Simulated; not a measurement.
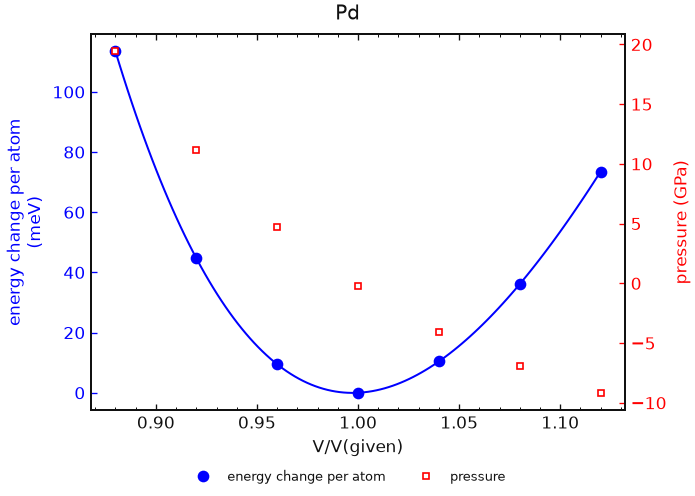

Plotted: energy change per atom and pressure against V/V(given) for Pd, space group Pm-3m (No. 221).

Cell as given: a = 2.636 Å, b = 2.636 Å, c = 2.636 Å, α = 90.00°, β = 90.00°, γ = 90.00°; 1 atom.

Computed with an electronic-structure code: plane-wave DFT, scalar-relativistic PAW made under PBE with cores redone for the functional, no dispersion; the given relaxed cell is scaled uniformly, energy at zero smearing counts from the unscaled cell, pressure at the given Fermi-Dirac smearing is positive in compression. Level: revPBE, spin-polarised. The state reached is without moments.

- wave cutoff: 420 eV
- smearing width: 0.05 eV
- k mesh: 13×13×13

V(given) is 18.31 Å³/atom.

### Give the fitted equation-of-state parameters.

A third-order Birch–Murnaghan fit gives V0 = 18.26 Å³/atom, B0 = 110 GPa and B′ = 5.5.

### Read off the course of the pressure.

It falls from 19.42 GPa at V/V(given) 0.88 to −9.17 GPa at 1.12, and changes sign near 1.00.

Limits of the calculation: search for a lower magnetic state is off.

Timing: 7 timed runs behind this (revPBE equation of state) took 2.1 to 2.8 s of wall time each (median 2.3 s), on 2 threads (processor not recorded). The program was a development build.
